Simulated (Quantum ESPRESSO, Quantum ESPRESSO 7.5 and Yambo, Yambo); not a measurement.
# Excitons of As (buckled honeycomb monolayer) on ever denser meshes

Aim: the absorption spectrum of As (buckled honeycomb monolayer) with electron-hole interaction, and what each part of the kernel does.

Calculated with Quantum ESPRESSO 7.5 and Yambo 5.3.0; PBE and many-body steps on it, plane waves.

**1. Starting point**

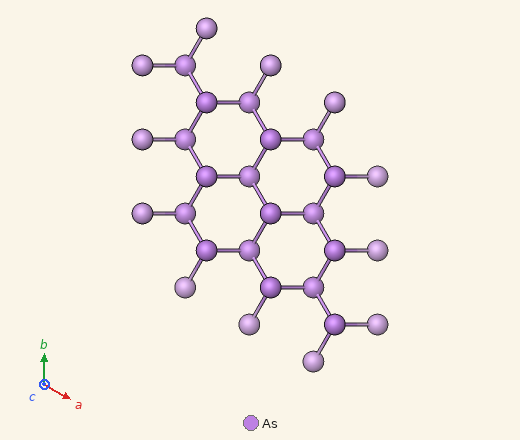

The starting structure, seen from above (arsenic purple). 3×3×1 cells are drawn. Some periodic images of atoms are drawn too.

The cell holds 2 atoms: 2 As. Its edges and angles: a = 3.611 Å, b = 3.611 Å, c = 14.000 Å, α = 90.0°, β = 90.0°, γ = 120.0°. Vacuum lies along c.

The structure was relaxed with PBE. The runs that relaxed it are not among those shown.

**2. Empty states on the mesh, 6×6×1 mesh, 97 bands**

This step: Quantum ESPRESSO 7.5; DFT, PBE, plane waves, norm-conserving pseudopotentials.

The sums over transitions need many empty states on a uniform mesh; this step solves for them.

pw.in

```
&control
  calculation = 'nscf'
  prefix = 'x'
  outdir = 'o'
  pseudo_dir = 'pseudo'
/
&system
  ibrav = 0
  nat = 2
  ntyp = 1
  ecutwfc = 100.0
  nbnd = 97
  force_symmorphic = .true.
/
&electrons
  conv_thr = 1e-9
  electron_maxstep = 80
  diago_full_acc = .true.
  diago_thr_init = 5e-6
/
ATOMIC_SPECIES
  As 74.922 As.upf
CELL_PARAMETERS angstrom
  3.6112698141 -0.0000000000 0.0000000000
  -1.8056349070 3.1274513989 0.0000000000
  0.0000000000 0.0000000000 14.0000000000
ATOMIC_POSITIONS crystal
  As 0.3333333333 0.6666666667 0.4503483115
  As 0.6666666667 0.3333333333 0.5496516885
K_POINTS automatic
  6 6 1 0 0 0
```

Started as:

```
$ OMP_NUM_THREADS=1 mpirun -n 8 pw.x -nk 4 -in pw.in > pw.out
```

Output:

```text
Program PWSCF v.7.5 starts

     This program is part of the open-source Quantum ESPRESSO suite
     for quantum simulation of materials; please cite
         "P. Giannozzi et al., J. Phys.:Condens. Matter 21 395502 (2009);
         "P. Giannozzi et al., J. Phys.:Condens. Matter 29 465901 (2017);
         "P. Giannozzi et al., J. Chem. Phys. 152 154105 (2020);
     in publications or presentations arising from this work. More details at

     Atomic positions and unit cell read from directory:
     o/x.save/

     Message from routine setup:
[...]
-185.6155-185.6151-129.0137-129.0132-129.0117-129.0111-128.9551-128.9540
[...]
29.6868  29.9012  29.9846  30.4616  30.6567  31.1708  31.3293  31.6336
    32.3108  33.1659  33.2826  33.4428  33.5312  33.6466  33.8154  33.8323
    34.3604

          k = 0.0000-0.5774 0.0000 ( 18060 PWs)   bands (ev):

     [... further k-points ...]

     highest occupied, lowest unoccupied level (ev):    -0.9090    0.7366

     XML data file, pseudopotentials, collected wavefunctions

=------------------------------------------------------------------------------=
   JOB DONE.
=------------------------------------------------------------------------------=
```

Run time: 18 s. Hardware: 8 MPI ranks of Arm Neoverse V1, shared host; peak memory 1.1 GiB; 2.4 min of CPU time.

Numbers from this step:

| Property | Result |
| --- | --- |
| gap | 1.646 eV |
| k of the valence top | 0, 0, 0 |
| k of the conduction bottom | 0, 0.3333, 0 |
| least direct gap | 1.948 eV |
| k points computed | 7 |
| lowest point of the top converged band, above the valence top | 34.81 eV |

On this mesh the gap is 1.646 eV.

The density comes from a self-consistent run that is not shown.

**3. Conversion and set-up**

This step: Yambo 5.3.0; conversion and set-up on PBE, plane waves, norm-conserving pseudopotentials.

The states are converted to the many-body program's format and the q mesh is built.

Started as:

```
$ (cd o/x.save; p2y > p2y.log; mv SAVE ../..); yambo > setup.log
```

Output:

```text
 Yambo, version 5.3.0

 [02] CORE Variables Setup
 =========================

  [02.01] Unit cells
  ==================

  Cell kind             :  HCP
  Atoms in the cell     :  As
  number of As atoms    :  2

  List of atomic masses
  Mass of As    :  74.92200

  List of atomic coordinates    : [cc]
  As1       : -0.27822E-09   3.9400       11.914      order 1
  As2       :   3.41216   1.97001  14.54168  order 2

  Alat factors          :   6.82431   5.91003  26.45617 [a.u.]
  Direct lattice volume :   1067.03    [a.u.]
  Direct lattice vectors:  A[ 1 ]  A[ 2 ]  A[ 3 ]
[...]
BZ  Q-points                                      :   36

 K/Q-points units:
 rlu = crystal or reduced units; cc = cartesian coordinates; iku = interal k-units

 Q [1]          [rlu]:  0.000000  0.000000  0.000000
 Q [2]          [rlu]: -0.10630E-16  0.16667       0.0000
 Q [3]          [rlu]: -0.21260E-16  0.33333       0.0000
 Q [4]          [rlu]:  0.31890E-16 -0.50000       0.0000
 Q [5]          [rlu]:  0.166667  0.166667  0.000000
 Q [6]          [rlu]:  0.166667  0.333333  0.000000
 Q [7]          [rlu]:  0.333333  0.333333  0.000000

  [03.01] X indexes
  =================

   [03.01.01] Sigma indexes
   ========================

 [06] Game Over & Game summary
```

**4. Screening and self-energy, 6×6×1 mesh, 97 bands, screening to 108.8 eV**

Now the one-shot GW correction: screening in the RPA, then the self-energy of the levels asked for.

This step: G0W0 on PBE, plane waves, norm-conserving pseudopotentials.

gw1.in

```
HF_and_locXC
gw0
dyson
ppa
em1d
rim_cut
rim_w
RandQpts= 3000000
RandGvec= 100 RL
CUTGeo= "slab z"
RandGvecW= 9 RL
EXXRLvcs= 100 Ry
VXCRLvcs= 400 Ry
Chimod= "HARTREE"
% BndsRnXp
 1 | 97 |
%
NGsBlkXp= 8 Ry
% LongDrXp
 1 | 1 | 0 |
%
% GbndRnge
 1 | 97 |
%
DysSolver= "n"
ExtendOut
PPAPntXp= 27.21138 eV
% QPkrange
 1 | 1 | 22 | 25 |
 3 | 3 | 22 | 25 |
%
```

Started as:

```
$ OMP_NUM_THREADS=2 mpirun -n 4 yambo -F gw1.in -J gw1 -C gw1 > gw1.log
```

Output:

```text
 Yambo, version 5.3.0

 [02] CORE Variables Setup
 =========================

  [... cell, symmetries and grids as in the set-up ...]

  [02.05] Energies & Occupations
  ==============================

  [X] === General ===
  [X] Electronic Temperature                        :  0.000000  0.000000 [eV K]
  [X] Bosonic    Temperature                        :  0.000000  0.000000 [eV K]
  [X] Finite Temperature mode                       : no
  [X] El. density                                   :  0.29092E+24 [cm-3]
[...]
QP @ state[ 1 ] b range                          :  22  25
  QP @ state[ 2 ] K range                          :  3  3
  QP @ state[ 2 ] b range                          :  22  25
  GF energies kind                                 : Perdew, Burke & Ernzerhof(X)+Perdew, Burke & Ernzerhof(C)
  GF WF`s kind                                     : Perdew, Burke & Ernzerhof(X)+Perdew, Burke & Ernzerhof(C)
  Xs energies kind                                 : Perdew, Burke & Ernzerhof(X)+Perdew, Burke & Ernzerhof(C)
  Xs WF`s kind                                     : Perdew, Burke & Ernzerhof(X)+Perdew, Burke & Ernzerhof(C)

 [14] Game Over & Game summary
```

Numbers from this step:

```
G0W0 gap on the points computed              : 2.549 eV
starting gap on the mesh                     : 1.646 eV
k of the valence top                         : 0, 0, 0
k of the conduction bottom                   : 0, 0.3333, 0
least direct G0W0 gap on the computed points : 3.037 eV
```

The gap on the mesh goes from 1.65 eV to 2.55 eV, a correction of +0.90 eV.

The gap opens by 0.904 eV; the next steps shift the empty bands rigidly by 1.089 eV, the correction at the start's least direct gap.

**5. Empty states on the mesh, 6×6×1 mesh, 41 bands**

This step: Quantum ESPRESSO 7.5; DFT, PBE, plane waves, norm-conserving pseudopotentials.

pw.in: that of step 2 with these lines changed.

```diff
@@ -11,3 +11,3 @@
   ecutwfc = 100.0
-  nbnd = 97
+  nbnd = 41
   force_symmorphic = .true.
```

Started as:

```
$ OMP_NUM_THREADS=1 mpirun -n 8 pw.x -nk 4 -in pw.in > pw.out
```

Output:

```text
[banner, memory and clock lines left out]
Program PWSCF v.7.5 starts

     Atomic positions and unit cell read from directory:
     o/x.save/

     Message from routine setup:
     using ibrav=0 with symmetry is DISCOURAGED, use correct ibrav instead

     bravais-lattice index     =            0
     lattice parameter (alat)  =       6.8243  a.u.
     unit-cell volume          =    1067.0263 (a.u.)^3
     number of atoms/cell      =            2
     number of atomic types    =            1
     number of electrons       =        46.00
[...]
-185.6155-185.6151-129.0136-129.0135-129.0113-129.0112-128.9554-128.9537
[...]
14.5825

          k = 0.0000 0.3849 0.0000 ( 18027 PWs)   bands (ev):

  -185.6155-185.6151-129.0137-129.0132-129.0117-129.0111-128.9551-128.9540
[...]
2.9561   3.6218   5.2703   5.4159   6.3017   7.8979   8.4293   9.3133
     9.7436  10.4884  10.7419  11.0298  11.7703  12.6069  12.9467  13.4143
    13.5751

          k = 0.0000-0.5774 0.0000 ( 18060 PWs)   bands (ev):

     [... further k-points ...]

     highest occupied, lowest unoccupied level (ev):    -0.9090    0.7366

     XML data file, pseudopotentials, collected wavefunctions
```

Run time: 6.1 s. Hardware: 8 MPI ranks; peak memory 0.75 GiB.

Numbers from this step:

* gap: 1.646 eV
* k of the valence top: 0, 0, 0
* k of the conduction bottom: 0, 0.3333, 0
* least direct gap: 1.948 eV
* k points computed: 7
* lowest point of the top converged band, above the valence top: 12.81 eV

On this mesh the gap is 1.646 eV.

**6. Conversion and set-up**

This step: Yambo 5.3.0; conversion and set-up on PBE, plane waves, norm-conserving pseudopotentials.

Started as:

```
$ (cd o/x.save; p2y > p2y.log; mv SAVE ../..); yambo > setup.log
```

Output:

```text
 Yambo, version 5.3.0

 [02] CORE Variables Setup
 =========================

  [02.01] Unit cells
  ==================

  Cell kind             :  HCP
  Atoms in the cell     :  As
  number of As atoms    :  2

  List of atomic masses
  Mass of As    :  74.92200

  List of atomic coordinates    : [cc]
  As1       : -0.27822E-09   3.9400       11.914      order 1
  As2       :   3.41216   1.97001  14.54168  order 2

  Alat factors          :   6.82431   5.91003  26.45617 [a.u.]
  Direct lattice volume :   1067.03    [a.u.]
  Direct lattice vectors:  A[ 1 ]  A[ 2 ]  A[ 3 ]
[...]
BZ  Q-points                                      :   36

 K/Q-points units:
 rlu = crystal or reduced units; cc = cartesian coordinates; iku = interal k-units

 Q [1]          [rlu]:  0.000000  0.000000  0.000000
 Q [2]          [rlu]: -0.10630E-16  0.16667       0.0000
 Q [3]          [rlu]: -0.21260E-16  0.33333       0.0000
 Q [4]          [rlu]:  0.31890E-16 -0.50000       0.0000
 Q [5]          [rlu]:  0.166667  0.166667  0.000000
 Q [6]          [rlu]:  0.166667  0.333333  0.000000
 Q [7]          [rlu]:  0.333333  0.333333  0.000000

  [03.01] X indexes
  =================

   [03.01.01] Sigma indexes
   ========================

 [06] Game Over & Game summary
```

(Part 1 of 5 ends here.)

[Paths, hosts, dates, memory and timing lines, banners, echoed tables and standing remarks are left out of the program output.]

[Logs are printed without paths, hosts, clocks, repeated set-up lines and the standing remarks that a program may print on its own settings, such as how far it seeks lower states.]

[Runs of the session that timed out or met a known fault of the program may be left out.]

[Hosts, paths, dates, database ids (printed as entryN), source tags and the programs' standing remarks are cut or masked in the printed files.]
